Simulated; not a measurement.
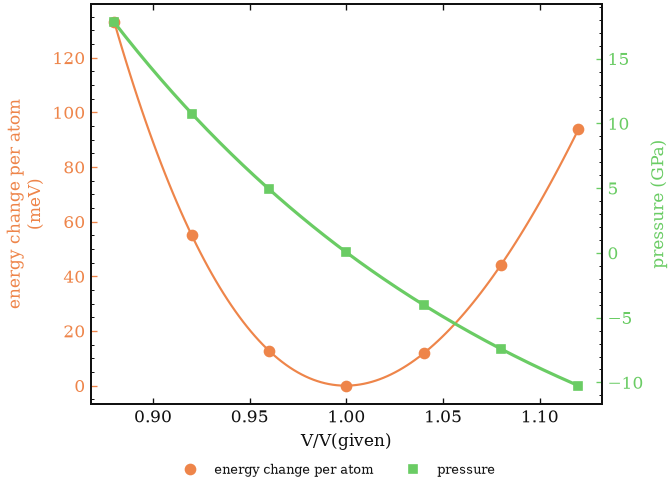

The figure shows the energy change per atom and pressure against V/V(given) for Hf, space group P6/mmm (No. 191).

Cell as given: a = 4.972 Å, b = 4.972 Å, c = 3.091 Å, α = 90.00°, β = 90.00°, γ = 120.00°; 3 atoms.

Computed with an electronic-structure code: plane-wave DFT, scalar-relativistic PAW made under PBE with cores redone for the functional, no dispersion; the given relaxed cell is scaled uniformly, energy at zero smearing counts from the unscaled cell, pressure at the given Fermi-Dirac smearing is positive in compression. Level: r2SCAN, no spin polarisation.

wave cutoff 500 eV; smearing width 0.1 eV; k mesh 8×8×11.

V(given) is 22.06 Å³/atom.

Q: What equilibrium volume and bulk modulus follow from the curve?

A: A third-order Birch–Murnaghan fit gives V0 = 22.05 Å³/atom, B0 = 112 GPa and B′ = 3.5.

Q: Read off the course of the pressure.

A: It falls from 17.79 GPa at V/V(given) 0.88 to −10.25 GPa at 1.12, and changes sign near 1.00.

Run times: 7 timed runs behind this (r2SCAN equation of state; inputs of 3 atoms) took 22 to 44 s of wall time each (median 32 s), on one thread of Intel Xeon Platinum 8259CL (Skylake/Cascade Lake). The hosts were shared, and the program was a development build.
